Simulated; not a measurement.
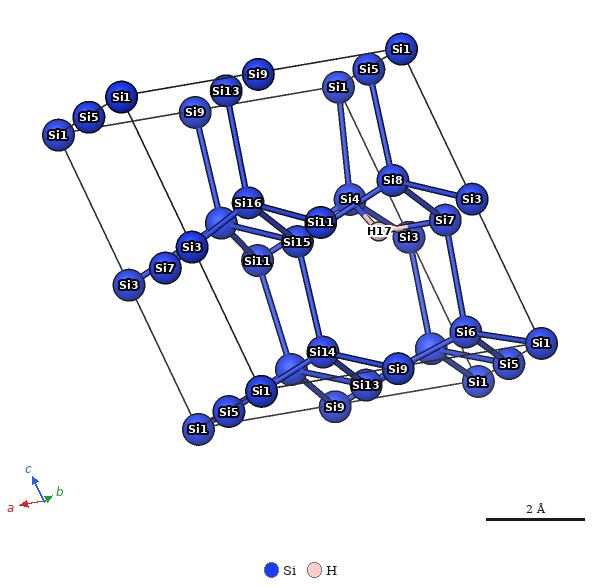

The structure as given in the input (ball-and-stick view of the cell of the calculation, seen at an oblique angle; atoms are numbered from 1 in the order of the input).

# Run report: Si16H (charge +1), nudged elastic band (part 1 of 2)

System: Si16H (defect cell, 17 atoms in the cell, total charge +1).
Method: DFT PBE, scalar-relativistic, plane waves, PAW, no spin polarisation.

It belongs to a series of runs on one base structure; here: band between the two ends. Figures and captions count atoms from 1; the log counts them from 0 in places.

Log:
```
Warning: neb: disabling space-group detection — the band's intermediate images generally break the endpoint symmetry, so no spatial operation reduces the k-mesh or symmetrises the density, except that a semilocal band can use its path's symmetry ahead of convergence; time reversal is kept, so that k and −k are solved as one point where they differ and the mesh holds both, and exact exchange and, on two spinor components, a DFT+U term hold to it where the run has them: on two components no moment then forms, and a state that bears one, which a typed moment (crystal.atoms[].spin; refused beside efield: under a hybrid functional) reaches, can lie lower, under hf by electronvolts; crystal.symmetry.detect: false (a key that needs symmetry detection or time reversal refuses this as the deck is read) with time_reversal: false beside it drops time reversal too
Engine: dft, x86_64-unknown-linux-gnu
Pseudopotentials: kind: paw
Pseudopotential: Si, paw, valence charge 4, recommended cutoff 420 eV (normal), Si.paw
Pseudopotential: H, paw, valence charge 1, recommended cutoff 420 eV (normal), H.paw
Functional definition: PBE
  parameter kappa = 0.804
  parameter beta = 0.06672455060314922
  exchange = pbe_x(kappa = kappa, mu = beta*pi^2/3)
  correlation = pbe_c(beta = beta)
NEB image 0
Crystal: 17 atoms, lattice volume = 320.206 Å³
Basis set: ecut = 420 eV, 6231 PW (Γ), exchange–correlation on 108×108×108 points (8 copies of the dense FFT grid, shifted against one another)
Bands: 49, of which v1, the nominal top of the filled ones, is band 32 counted from 1 (31 counted from 0)
Symmetry: 1 space group operations
k-points: 8
Non-local potential: Si, projectors of the file, l = 0: 2, l = 1: 2, l = 2: 2
Non-local potential: H, projectors of the file, l = 0: 2, l = 1: 1
PAW form: soft (Blöchl's): semilocal exchange-correlation on the pseudo side does not see the compensation charge
PAW one-centre angular grid: Si, 110 points (default); XC on 64 Gauss nodes
PAW one-centre angular grid: H, 110 points (default); XC on 64 Gauss nodes
Initial density: superposition of atomic densities (neutral atoms scaled as one to the charged cell's electrons: chi_scale 0, normalization atom), corrected by the library's trained network
Initial wavefunctions: pseudopotential atomic-orbital guess
Functional: x = pbe(κ = 0.804, μ = 0.2195149727645171), c = pbe(β = 0.06672455060314922)
SCF iter   1: F=—  HF=-10192.699855 eV  |F-HF|=—  |Δ(HF+E_count)|=         —  Δρ=4.86e-3  dr2=1.93e-1  ethr=1.77e-3  ⟨swp⟩=9.1  Hψ=2248  notcnv=0  defer=19
preconditioner: auto → Resta (q_TF=auto, 2.086 Å⁻¹)  ε∞=5.2  [insulator: Δε(μ)=0.332 eV  Ē_g=8.067 eV  σ=0.020 eV  W_gap=1.00  n_scr=58 (ndim 8)  ℏωp=16.6 eV  f_vac=0.000  D(μ)=0.00/eV (n_scr^D=0)  ε∞_Penn≈5.2]
SCF iter   2: F=—  HF=-10192.657912 eV  |F-HF|=—  |Δ(HF+E_count)|=   4.19e-2  Δρ=2.82e-3  dr2=6.09e-2  ethr=3.02e-4  ⟨swp⟩=1.8  Hψ=478  notcnv=0  defer=54
SCF iter   3: F=—  HF=-10192.642163 eV  |F-HF|=—  |Δ(HF+E_count)|=   1.57e-2  Δρ=4.81e-4  dr2=8.87e-4  ethr=9.52e-5  ⟨swp⟩=3.0  Hψ=603  notcnv=0  defer=74
SCF iter   4: F=—  HF=-10192.642943 eV  |F-HF|=—  |Δ(HF+E_count)|=   7.80e-4  Δρ=1.31e-4  dr2=8.48e-5  ethr=1.39e-6  ⟨swp⟩=2.0  Hψ=523  notcnv=0  defer=74
SCF iter   5: F=—  HF=-10192.643033 eV  |F-HF|=—  |Δ(HF+E_count)|=   9.05e-5  Δρ=2.28e-5  dr2=2.44e-6  ethr=1.33e-7  ⟨swp⟩=2.0  Hψ=630  notcnv=0  defer=74
SCF iter   6: F=—  HF=-10192.643037 eV  |F-HF|=—  |Δ(HF+E_count)|=   3.53e-6  Δρ=6.07e-6  dr2=2.15e-7  ethr=3.81e-9  ⟨swp⟩=2.0  Hψ=574  notcnv=0  defer=74
SCF iter   7: F=-10192.643037 eV  HF=-10192.643037 eV  |F-HF|=7.53e-9  |Δ(HF+E_count)|=   1.46e-7  Δρ=1.45e-6  dr2=1.37e-8  ethr=1.56e-10  ⟨swp⟩=4.0  Hψ=1192  notcnv=0
SCF 1 converged in 7 iterations: F = -10192.643037 eV  dr2 = 1.37e-8
  greatest PAW one-centre occupation: 0.641 electrons in one spin orbital (limit 2), on the Si atom at site 3 (counted from 0), in its partial waves of l = 0
NSCF: frozen V_eff on 8 k-points
NEB image 4
SCF iter   1: F=—  HF=-10192.319128 eV  |F-HF|=—  |Δ(HF+E_count)|=         —  Δρ=4.27e-3  dr2=1.55e-1  ethr=1.77e-3  ⟨swp⟩=9.6  Hψ=2299  notcnv=0  defer=20
preconditioner: auto → Kerker (q_TF=auto, 2.086 Å⁻¹)  [metal: Δε(μ)=0.012 eV  Ē_g=8.024 eV  σ=0.020 eV  W_gap=0.34  n_scr=58 (ndim 8)  ℏωp=16.6 eV  f_vac=0.000  D(μ)=12.80/eV (n_scr^D=112)]
SCF iter   2: F=—  HF=-10192.294656 eV  |F-HF|=—  |Δ(HF+E_count)|=   2.45e-2  Δρ=2.57e-3  dr2=5.18e-2  ethr=2.43e-4  ⟨swp⟩=1.4  Hψ=459  notcnv=0  defer=47
preconditioner: auto → Resta (q_TF=auto, 2.086 Å⁻¹)  ε∞=5.3  [insulator: Δε(μ)=0.055 eV  Ē_g=8.017 eV  σ=0.020 eV  W_gap=0.95  n_scr=58 (ndim 8)  ℏωp=16.6 eV  f_vac=0.000  D(μ)=2.09/eV (n_scr^D=8)  ε∞_Penn≈5.3]
SCF iter   3: F=—  HF=-10192.282569 eV  |F-HF|=—  |Δ(HF+E_count)|=   1.21e-2  Δρ=8.00e-4  dr2=5.84e-3  ethr=8.10e-5  ⟨swp⟩=3.0  Hψ=586  notcnv=0  defer=70
SCF iter   4: F=—  HF=-10192.281914 eV  |F-HF|=—  |Δ(HF+E_count)|=   6.55e-4  Δρ=3.75e-4  dr2=8.96e-4  ethr=9.13e-6  ⟨swp⟩=2.6  Hψ=570  notcnv=0  defer=72
SCF iter   5: F=—  HF=-10192.282001 eV  |F-HF|=—  |Δ(HF+E_count)|=   8.69e-5  Δρ=7.56e-5  dr2=2.63e-5  ethr=1.40e-6  ⟨swp⟩=2.0  Hψ=502  notcnv=0  defer=72
SCF iter   6: F=—  HF=-10192.281994 eV  |F-HF|=—  |Δ(HF+E_count)|=   7.37e-6  Δρ=3.36e-5  dr2=7.21e-6  ethr=4.10e-8  ⟨swp⟩=2.0  Hψ=582  notcnv=0  defer=72
SCF iter   7: F=—  HF=-10192.281993 eV  |F-HF|=—  |Δ(HF+E_count)|=   5.41e-7  Δρ=9.19e-6  dr2=5.08e-7  ethr=1.13e-8  ⟨swp⟩=2.2  Hψ=516  notcnv=0  defer=72
SCF iter   8: F=-10192.281993 eV  HF=-10192.281993 eV  |F-HF|=5.60e-9  |Δ(HF+E_count)|=   3.87e-8  Δρ=2.17e-6  dr2=2.51e-8  ethr=1.56e-10  ⟨swp⟩=5.0  Hψ=1214  notcnv=0
SCF 2 converged in 8 iterations: F = -10192.281993 eV  dr2 = 2.51e-8
  greatest PAW one-centre occupation: 0.631 electrons in one spin orbital (limit 2), on the Si atom at site 3 (counted from 0), in its partial waves of l = 0
NSCF: frozen V_eff on 8 k-points
NEB end point (image 0): max|allowed force component| = 1.345e-2 eV/Å (the criterion of neb.relax_end_points is 1.000e-2)
NEB end point (image 4): max|allowed force component| = 8.781e-3 eV/Å (the criterion of neb.relax_end_points is 1.000e-2)
NEB image 1
SCF iter   1: F=—  HF=-10192.594813 eV  |F-HF|=—  |Δ(HF+E_count)|=         —  Δρ=5.00e-3  dr2=2.29e-1  ethr=1.77e-3  ⟨swp⟩=9.0  Hψ=2225  notcnv=0  defer=25
preconditioner: auto → Resta (q_TF=auto, 2.086 Å⁻¹)  ε∞=5.3  [insulator: Δε(μ)=0.405 eV  Ē_g=8.041 eV  σ=0.020 eV  W_gap=1.00  n_scr=58 (ndim 8)  ℏωp=16.6 eV  f_vac=0.000  D(μ)=0.00/eV (n_scr^D=0)  ε∞_Penn≈5.3]
SCF iter   2: F=—  HF=-10192.543369 eV  |F-HF|=—  |Δ(HF+E_count)|=   5.14e-2  Δρ=2.88e-3  dr2=7.01e-2  ethr=3.58e-4  ⟨swp⟩=1.8  Hψ=474  notcnv=0  defer=56
SCF iter   3: F=—  HF=-10192.524423 eV  |F-HF|=—  |Δ(HF+E_count)|=   1.89e-2  Δρ=5.13e-4  dr2=1.03e-3  ethr=1.10e-4  ⟨swp⟩=3.0  Hψ=634  notcnv=0  defer=75
SCF iter   4: F=—  HF=-10192.525165 eV  |F-HF|=—  |Δ(HF+E_count)|=   7.42e-4  Δρ=1.34e-4  dr2=1.00e-4  ethr=1.61e-6  ⟨swp⟩=2.0  Hψ=511  notcnv=0  defer=75
SCF iter   5: F=—  HF=-10192.525267 eV  |F-HF|=—  |Δ(HF+E_count)|=   1.02e-4  Δρ=2.73e-5  dr2=3.90e-6  ethr=1.57e-7  ⟨swp⟩=2.0  Hψ=573  notcnv=0  defer=75
SCF iter   6: F=—  HF=-10192.525213 eV  |F-HF|=—  |Δ(HF+E_count)|=   5.36e-5  Δρ=7.54e-6  dr2=3.39e-7  ethr=6.09e-9  ⟨swp⟩=2.0  Hψ=648  notcnv=0  defer=75
[...]
  greatest PAW one-centre occupation: 0.640 electrons in one spin orbital (limit 2), on the Si atom at site 3 (counted from 0), in its partial waves of l = 0
NEB image 2
preconditioner: auto → Resta (q_TF=auto, 2.086 Å⁻¹)  ε∞=5.3  [insulator: Δε(μ)=0.439 eV  Ē_g=8.023 eV  σ=0.020 eV  W_gap=1.00  n_scr=58 (ndim 8)  ℏωp=16.6 eV  f_vac=0.000  D(μ)=0.00/eV (n_scr^D=0)  ε∞_Penn≈5.3]
  greatest PAW one-centre occupation: 0.638 electrons in one spin orbital (limit 2), on the Si atom at site 3 (counted from 0), in its partial waves of l = 0
NEB image 3
preconditioner: auto → Resta (q_TF=auto, 2.086 Å⁻¹)  ε∞=5.3  [insulator: Δε(μ)=0.231 eV  Ē_g=8.019 eV  σ=0.020 eV  W_gap=1.00  n_scr=58 (ndim 8)  ℏωp=16.6 eV  f_vac=0.000  D(μ)=0.00/eV (n_scr^D=0)  ε∞_Penn≈5.3]
  greatest PAW one-centre occupation: 0.634 electrons in one spin orbital (limit 2), on the Si atom at site 3 (counted from 0), in its partial waves of l = 0
NEB iter   1: max|band force component| = 9.056e-1 eV/Å  barrier→ = 0.3810 eV  barrier← = 0.0200 eV  Δτ_max = 0.1948 Å  (37 SCF iters)
NEB image 1
Initial density: handed on by an earlier stage of this run
Initial wavefunctions: those handed on with the density
preconditioner: auto → Resta (q_TF=auto, 2.086 Å⁻¹)  ε∞=5.3  [insulator: Δε(μ)=0.254 eV  Ē_g=8.031 eV  σ=0.020 eV  W_gap=1.00  n_scr=58 (ndim 8)  ℏωp=16.6 eV  f_vac=0.000  D(μ)=0.00/eV (n_scr^D=0)  ε∞_Penn≈5.3]
NEB image 2
preconditioner: auto → Resta (q_TF=auto, 2.086 Å⁻¹)  ε∞=5.3  [insulator: Δε(μ)=0.380 eV  Ē_g=8.022 eV  σ=0.020 eV  W_gap=1.00  n_scr=58 (ndim 8)  ℏωp=16.6 eV  f_vac=0.000  D(μ)=0.00/eV (n_scr^D=0)  ε∞_Penn≈5.3]
  greatest PAW one-centre occupation: 0.636 electrons in one spin orbital (limit 2), on the Si atom at site 3 (counted from 0), in its partial waves of l = 0
NEB image 3
preconditioner: auto → Resta (q_TF=auto, 2.086 Å⁻¹)  ε∞=5.3  [insulator: Δε(μ)=0.179 eV  Ē_g=8.008 eV  σ=0.020 eV  W_gap=1.00  n_scr=58 (ndim 8)  ℏωp=16.6 eV  f_vac=0.000  D(μ)=0.00/eV (n_scr^D=0)  ε∞_Penn≈5.3]
  greatest PAW one-centre occupation: 0.632 electrons in one spin orbital (limit 2), on the Si atom at site 3 (counted from 0), in its partial waves of l = 0
NEB iter   2: max|band force component| = 6.882e-1 eV/Å  barrier→ = 0.2682 eV  barrier← = -0.0929 eV  CI = image 3  Δτ_max = 0.1966 Å  (18 SCF iters)
[... from here on the SCF iterations and repeated set-up lines of each step are left out, up to the last step ...]
NEB image 1
NEB image 2
NEB image 3
NEB iter   3: max|band force component| = 5.236e-1 eV/Å  barrier→ = 0.3017 eV  barrier← = -0.0593 eV  CI = image 3  Δτ_max = 0.1821 Å  (18 SCF iters)
NEB image 1
NEB image 2
NEB image 3
NEB iter   4: max|band force component| = 3.098e-1 eV/Å  barrier→ = 0.3425 eV  barrier← = -0.0185 eV  CI = image 3  Δτ_max = 0.1811 Å  (20 SCF iters)
NEB image 1
NEB image 2
NEB image 3
NEB iter   5: max|band force component| = 3.855e-1 eV/Å  barrier→ = 0.3389 eV  barrier← = -0.0222 eV  CI = image 3  Δτ_max = 0.1992 Å  (18 SCF iters)
NEB image 1
NEB image 2
NEB image 3
NEB iter   6: max|band force component| = 5.660e-1 eV/Å  barrier→ = 0.3071 eV  barrier← = -0.0539 eV  CI = image 3  Δτ_max = 0.1973 Å  (18 SCF iters)
NEB image 1
NEB image 2
NEB image 3
NEB iter   7: max|band force component| = 8.030e-1 eV/Å  barrier→ = 0.2435 eV  barrier← = -0.1175 eV  CI = image 3  Δτ_max = 0.1003 Å  (18 SCF iters)
NEB image 1
NEB image 2
NEB image 3
NEB iter   8: max|band force component| = 5.330e-1 eV/Å  barrier→ = 0.1583 eV  barrier← = -0.2028 eV  CI = image 3  Δτ_max = 0.1427 Å  (17 SCF iters)
NEB image 1
NEB image 2
NEB image 3
NEB iter   9: max|band force component| = 6.269e-1 eV/Å  barrier→ = 0.2842 eV  barrier← = -0.0769 eV  CI = image 3  Δτ_max = 0.1562 Å  (17 SCF iters)
NEB image 1
NEB image 2
NEB image 3
NEB iter  10: max|band force component| = 4.151e-1 eV/Å  barrier→ = 0.3548 eV  barrier← = -0.0063 eV  CI = image 3  Δτ_max = 0.1369 Å  (19 SCF iters)
NEB image 1
NEB image 2
NEB image 3
NEB iter  11: max|band force component| = 1.720e-1 eV/Å  barrier→ = 0.3531 eV  barrier← = -0.0080 eV  CI = image 3  Δτ_max = 0.0685 Å  (19 SCF iters)
NEB image 1
NEB image 2
NEB image 3
NEB iter  12: max|band force component| = 9.588e-2 eV/Å  barrier→ = 0.3574 eV  barrier← = -0.0037 eV  CI = image 3  Δτ_max = 0.0435 Å  (14 SCF iters)
NEB image 1
NEB image 2
NEB image 3
NEB iter  13: max|band force component| = 6.082e-2 eV/Å  barrier→ = 0.3598 eV  barrier← = -0.0013 eV  CI = image 3  Δτ_max = 0.0176 Å  (14 SCF iters)
NEB image 1
NEB image 2
preconditioner: auto → Resta (q_TF=auto, 2.086 Å⁻¹)  ε∞=5.3  [insulator: Δε(μ)=0.383 eV  Ē_g=8.019 eV  σ=0.020 eV  W_gap=1.00  n_scr=58 (ndim 8)  ℏωp=16.6 eV  f_vac=0.000  D(μ)=0.00/eV (n_scr^D=0)  ε∞_Penn≈5.3]
NEB image 3
preconditioner: auto → Resta (q_TF=auto, 2.086 Å⁻¹)  ε∞=5.3  [insulator: Δε(μ)=0.099 eV  Ē_g=8.005 eV  σ=0.020 eV  W_gap=1.00  n_scr=58 (ndim 8)  ℏωp=16.6 eV  f_vac=0.000  D(μ)=0.03/eV (n_scr^D=0)  ε∞_Penn≈5.3]
NEB image 1
NSCF: frozen V_eff on 8 k-points
NEB image 2
NSCF: frozen V_eff on 8 k-points
NEB image 3
NSCF: frozen V_eff on 8 k-points
the band table was solved once a step of the walk had ended and its energy, with any forces and stress, was formed, with the checks that follow a solve (2082 applications of the Hamiltonian). They found nothing against the state; the energy, forces and stress were not computed again (output.eigenvalues in the input reference)
NEB image 3, as the band closes
preconditioner: auto → Resta (q_TF=auto, 2.086 Å⁻¹)  ε∞=5.3  [insulator: Δε(μ)=0.100 eV  Ē_g=8.005 eV  σ=0.020 eV  W_gap=1.00  n_scr=58 (ndim 8)  ℏωp=16.6 eV  f_vac=0.000  D(μ)=0.03/eV (n_scr^D=0)  ε∞_Penn≈5.3]
NEB point 1 about image 3
preconditioner: auto → Resta (q_TF=auto, 2.086 Å⁻¹)  ε∞=5.3  [insulator: Δε(μ)=0.086 eV  Ē_g=8.005 eV  σ=0.020 eV  W_gap=1.00  n_scr=58 (ndim 8)  ℏωp=16.6 eV  f_vac=0.000  D(μ)=0.14/eV (n_scr^D=0)  ε∞_Penn≈5.3]
  greatest PAW one-centre occupation: 0.631 electrons in one spin orbital (limit 2), on the Si atom at site 5 (counted from 0), in its partial waves of l = 0
NEB point 2 about image 3
preconditioner: auto → Resta (q_TF=auto, 2.086 Å⁻¹)  ε∞=5.3  [insulator: Δε(μ)=0.091 eV  Ē_g=8.005 eV  σ=0.020 eV  W_gap=1.00  n_scr=58 (ndim 8)  ℏωp=16.6 eV  f_vac=0.000  D(μ)=0.08/eV (n_scr^D=0)  ε∞_Penn≈5.3]
NEB point 3 about image 3
preconditioner: auto → Resta (q_TF=auto, 2.086 Å⁻¹)  ε∞=5.3  [insulator: Δε(μ)=0.128 eV  Ē_g=8.002 eV  σ=0.020 eV  W_gap=1.00  n_scr=58 (ndim 8)  ℏωp=16.6 eV  f_vac=0.000  D(μ)=0.00/eV (n_scr^D=0)  ε∞_Penn≈5.3]
NEB point 4 about image 3
preconditioner: auto → Resta (q_TF=auto, 2.086 Å⁻¹)  ε∞=5.3  [insulator: Δε(μ)=0.092 eV  Ē_g=8.004 eV  σ=0.020 eV  W_gap=1.00  n_scr=58 (ndim 8)  ℏωp=16.6 eV  f_vac=0.000  D(μ)=0.07/eV (n_scr^D=0)  ε∞_Penn≈5.3]
NEB point 5 about image 3
preconditioner: auto → Resta (q_TF=auto, 2.086 Å⁻¹)  ε∞=5.3  [insulator: Δε(μ)=0.084 eV  Ē_g=8.002 eV  σ=0.020 eV  W_gap=1.00  n_scr=58 (ndim 8)  ℏωp=16.6 eV  f_vac=0.000  D(μ)=0.18/eV (n_scr^D=0)  ε∞_Penn≈5.3]
  greatest PAW one-centre occupation: 0.632 electrons in one spin orbital (limit 2), on the Si atom at site 0 (counted from 0), in its partial waves of l = 0
NEB point 6 about image 3
preconditioner: auto → Resta (q_TF=auto, 2.086 Å⁻¹)  ε∞=5.3  [insulator: Δε(μ)=0.061 eV  Ē_g=8.003 eV  σ=0.020 eV  W_gap=0.97  n_scr=58 (ndim 8)  ℏωp=16.6 eV  f_vac=0.000  D(μ)=1.61/eV (n_scr^D=0)  ε∞_Penn≈5.3]
NEB point 7 about image 3
preconditioner: auto → Resta (q_TF=auto, 2.086 Å⁻¹)  ε∞=5.3  [insulator: Δε(μ)=0.143 eV  Ē_g=8.004 eV  σ=0.020 eV  W_gap=1.00  n_scr=58 (ndim 8)  ℏωp=16.6 eV  f_vac=0.000  D(μ)=0.00/eV (n_scr^D=0)  ε∞_Penn≈5.3]
NEB point 8 about image 3
preconditioner: auto → Resta (q_TF=auto, 2.086 Å⁻¹)  ε∞=5.3  [insulator: Δε(μ)=0.127 eV  Ē_g=8.004 eV  σ=0.020 eV  W_gap=1.00  n_scr=58 (ndim 8)  ℏωp=16.6 eV  f_vac=0.000  D(μ)=0.00/eV (n_scr^D=0)  ε∞_Penn≈5.3]
NEB point 9 about image 3
preconditioner: auto → Resta (q_TF=auto, 2.086 Å⁻¹)  ε∞=5.3  [insulator: Δε(μ)=0.060 eV  Ē_g=8.004 eV  σ=0.020 eV  W_gap=0.97  n_scr=58 (ndim 8)  ℏωp=16.6 eV  f_vac=0.000  D(μ)=1.86/eV (n_scr^D=8)  ε∞_Penn≈5.3]
NEB point 10 about image 3
preconditioner: auto → Resta (q_TF=auto, 2.086 Å⁻¹)  ε∞=5.3  [insulator: Δε(μ)=0.130 eV  Ē_g=8.004 eV  σ=0.020 eV  W_gap=1.00  n_scr=58 (ndim 8)  ℏωp=16.6 eV  f_vac=0.000  D(μ)=0.00/eV (n_scr^D=0)  ε∞_Penn≈5.3]
NEB point 11 about image 3
preconditioner: auto → Resta (q_TF=auto, 2.086 Å⁻¹)  ε∞=5.3  [insulator: Δε(μ)=0.128 eV  Ē_g=8.004 eV  σ=0.020 eV  W_gap=1.00  n_scr=58 (ndim 8)  ℏωp=16.6 eV  f_vac=0.000  D(μ)=0.00/eV (n_scr^D=0)  ε∞_Penn≈5.3]
NEB point 12 about image 3
preconditioner: auto → Resta (q_TF=auto, 2.086 Å⁻¹)  ε∞=5.3  [insulator: Δε(μ)=0.059 eV  Ē_g=8.004 eV  σ=0.020 eV  W_gap=0.96  n_scr=58 (ndim 8)  ℏωp=16.6 eV  f_vac=0.000  D(μ)=1.61/eV (n_scr^D=0)  ε∞_Penn≈5.3]
  greatest PAW one-centre occupation: 0.633 electrons in one spin orbital (limit 2), on the Si atom at site 5 (counted from 0), in its partial waves of l = 0
NEB point 13 about image 3
preconditioner: auto → Resta (q_TF=auto, 2.086 Å⁻¹)  ε∞=5.3  [insulator: Δε(μ)=0.036 eV  Ē_g=7.999 eV  σ=0.020 eV  W_gap=0.80  n_scr=58 (ndim 8)  ℏωp=16.6 eV  f_vac=0.000  D(μ)=6.19/eV (n_scr^D=26)  ε∞_Penn≈5.3]
NEB point 14 about image 3
preconditioner: auto → Resta (q_TF=auto, 2.086 Å⁻¹)  ε∞=5.3  [insulator: Δε(μ)=0.137 eV  Ē_g=8.001 eV  σ=0.020 eV  W_gap=1.00  n_scr=58 (ndim 8)  ℏωp=16.6 eV  f_vac=0.000  D(μ)=0.00/eV (n_scr^D=0)  ε∞_Penn≈5.3]
NEB point 15 about image 3
preconditioner: auto → Resta (q_TF=auto, 2.086 Å⁻¹)  ε∞=5.3  [insulator: Δε(μ)=0.039 eV  Ē_g=8.003 eV  σ=0.020 eV  W_gap=0.83  n_scr=58 (ndim 8)  ℏωp=16.6 eV  f_vac=0.000  D(μ)=5.41/eV (n_scr^D=26)  ε∞_Penn≈5.3]
NEB point 16 about image 3
preconditioner: auto → Resta (q_TF=auto, 2.086 Å⁻¹)  ε∞=5.3  [insulator: Δε(μ)=0.053 eV  Ē_g=8.000 eV  σ=0.020 eV  W_gap=0.94  n_scr=58 (ndim 8)  ℏωp=16.6 eV  f_vac=0.000  D(μ)=2.46/eV (n_scr^D=14)  ε∞_Penn≈5.3]
  greatest PAW one-centre occupation: 0.632 electrons in one spin orbital (limit 2), on the Si atom at site 5 (counted from 0), in its partial waves of l = 0
NEB point 17 about image 3
preconditioner: auto → Resta (q_TF=auto, 2.086 Å⁻¹)  ε∞=5.3  [insulator: Δε(μ)=0.184 eV  Ē_g=8.001 eV  σ=0.020 eV  W_gap=1.00  n_scr=58 (ndim 8)  ℏωp=16.6 eV  f_vac=0.000  D(μ)=0.00/eV (n_scr^D=0)  ε∞_Penn≈5.3]
NEB point 18 about image 3
preconditioner: auto → Resta (q_TF=auto, 2.086 Å⁻¹)  ε∞=5.3  [insulator: Δε(μ)=0.049 eV  Ē_g=8.005 eV  σ=0.020 eV  W_gap=0.92  n_scr=58 (ndim 8)  ℏωp=16.6 eV  f_vac=0.000  D(μ)=3.10/eV (n_scr^D=14)  ε∞_Penn≈5.3]
NEB point 19 about image 3
preconditioner: auto → Resta (q_TF=auto, 2.086 Å⁻¹)  ε∞=5.3  [insulator: Δε(μ)=0.123 eV  Ē_g=8.004 eV  σ=0.020 eV  W_gap=1.00  n_scr=58 (ndim 8)  ℏωp=16.6 eV  f_vac=0.000  D(μ)=0.00/eV (n_scr^D=0)  ε∞_Penn≈5.3]
NEB point 20 about image 3
preconditioner: auto → Resta (q_TF=auto, 2.086 Å⁻¹)  ε∞=5.3  [insulator: Δε(μ)=0.070 eV  Ē_g=8.000 eV  σ=0.020 eV  W_gap=0.99  n_scr=58 (ndim 8)  ℏωp=16.6 eV  f_vac=0.000  D(μ)=0.65/eV (n_scr^D=0)  ε∞_Penn≈5.3]
NEB point between images 0 and 1
preconditioner: auto → Resta (q_TF=auto, 2.086 Å⁻¹)  ε∞=5.3  [insulator: Δε(μ)=0.157 eV  Ē_g=8.045 eV  σ=0.020 eV  W_gap=1.00  n_scr=58 (ndim 8)  ℏωp=16.6 eV  f_vac=0.000  D(μ)=0.00/eV (n_scr^D=0)  ε∞_Penn≈5.3]
  greatest PAW one-centre occupation: 0.642 electrons in one spin orbital (limit 2), on the Si atom at site 3 (counted from 0), in its partial waves of l = 0
NEB point between images 1 and 2
preconditioner: auto → Resta (q_TF=auto, 2.086 Å⁻¹)  ε∞=5.3  [insulator: Δε(μ)=0.287 eV  Ē_g=8.033 eV  σ=0.020 eV  W_gap=1.00  n_scr=58 (ndim 8)  ℏωp=16.6 eV  f_vac=0.000  D(μ)=0.00/eV (n_scr^D=0)  ε∞_Penn≈5.3]
NEB point between images 2 and 3
preconditioner: auto → Resta (q_TF=auto, 2.086 Å⁻¹)  ε∞=5.3  [insulator: Δε(μ)=0.104 eV  Ē_g=8.001 eV  σ=0.020 eV  W_gap=1.00  n_scr=58 (ndim 8)  ℏωp=16.6 eV  f_vac=0.000  D(μ)=0.02/eV (n_scr^D=0)  ε∞_Penn≈5.3]
NEB point between images 3 and 4
preconditioner: auto → Resta (q_TF=auto, 2.086 Å⁻¹)  ε∞=5.3  [insulator: Δε(μ)=0.098 eV  Ē_g=8.005 eV  σ=0.020 eV  W_gap=1.00  n_scr=58 (ndim 8)  ℏωp=16.6 eV  f_vac=0.000  D(μ)=0.03/eV (n_scr^D=0)  ε∞_Penn≈5.3]
NEB point between images 0 and 1
preconditioner: auto → Resta (q_TF=auto, 2.086 Å⁻¹)  ε∞=5.3  [insulator: Δε(μ)=0.160 eV  Ē_g=8.046 eV  σ=0.020 eV  W_gap=1.00  n_scr=58 (ndim 8)  ℏωp=16.6 eV  f_vac=0.000  D(μ)=0.00/eV (n_scr^D=0)  ε∞_Penn≈5.3]
NEB point between images 0 and 1
preconditioner: auto → Resta (q_TF=auto, 2.086 Å⁻¹)  ε∞=5.3  [insulator: Δε(μ)=0.164 eV  Ē_g=8.044 eV  σ=0.020 eV  W_gap=1.00  n_scr=58 (ndim 8)  ℏωp=16.6 eV  f_vac=0.000  D(μ)=0.00/eV (n_scr^D=0)  ε∞_Penn≈5.3]
NEB point between images 3 and 4
NEB point between images 3 and 4
preconditioner: auto → Resta (q_TF=auto, 2.086 Å⁻¹)  ε∞=5.3  [insulator: Δε(μ)=0.097 eV  Ē_g=8.005 eV  σ=0.020 eV  W_gap=1.00  n_scr=58 (ndim 8)  ℏωp=16.6 eV  f_vac=0.000  D(μ)=0.04/eV (n_scr^D=0)  ε∞_Penn≈5.3]
NEB iter  14: max|band force component| = 3.745e-2 eV/Å  barrier→ = 0.3605 eV  barrier← = -0.0006 eV  CI = image 3  CI's point: of a kind that is not told: the force calls were inconclusive, a negative curvature could not be distinguished from the path's own, the only one lies far off the path, or fixed occupations may fill a level only in part  Δτ_max = 0.0000 Å  (206 SCF iters)
```

Timing: the PBE path search behind this (17 atoms in its input) took 8.2 min on one thread of Intel Xeon Platinum 8259CL (Skylake/Cascade Lake), with a peak memory of 0.84 GiB. The command was `dft run input.yaml --threads 1 --pin off --max-ram 3072MiB --backend cpu --events-out ev --progress --plain --runs-dir out`. The host was shared with other jobs. The program was a development build.
